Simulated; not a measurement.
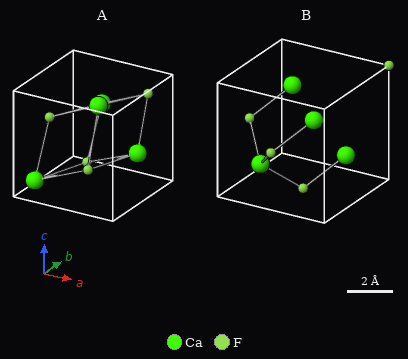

Two geometries of solid CaF (built on the FeSi (B20)_198 type) (coarse preliminary run), drawn at one scale. One is the start of a relaxation, the other its converged end. A ball-and-stick model of the cell of the calculation, seen from a free direction.

The calculation used DFT PBE, scalar-relativistic, plane waves, PAW. (plane-wave cutoff 420 eV; k-point mesh 4 × 4 × 4; occupations gaussian; smearing width 0.1 eV; no spin polarisation; cell and atoms relaxed; force threshold 0.04 eV/Å; at most 70 steps)

Question: Which one is relaxed?

Answer: Structure B is the relaxed one. Case: FeSi (B20) type (P2_13, No. 198). After 9 accepted moves (11 points after the start) the energy has fallen by 5.563 eV per cell of the calculation. Largest force component: 0.37 eV/Å at the start, 0.0029 eV/Å at the end. The pressure goes from 4.54 to −0.29 GPa. The SCF was repeated twice at an unchanged geometry on a basis and grid sized afresh for the cell, which shifted the energy by 0.163 eV per cell of the calculation at most. The largest moves relative to the cell, 1.52 Å, are those of F atoms. Largest moves by element: F 1.52 Å, Ca 1.13 Å. The volume changes by +24.3 %, with a = b = c 5.233 → 5.625 Å (+7.5 %). Among the contacts that change: Ca–F 2.738 → 4.672 Å, Ca–Ca 3.207 → 3.980 Å, Ca–F 2.945 → 2.437 Å, Ca–F 2.624 → 2.432 Å. Near contacts open: Ca–F (2.74 → 4.67 Å). The space group, which depends on the tolerance, stays P2_13 (No. 198). Cost: 99 s on 1 thread of Intel(R) Xeon(R) Platinum 8259CL CPU @ 2.50GHz (Skylake/Cascade Lake), on a shared host, peak memory 0.45 GiB.
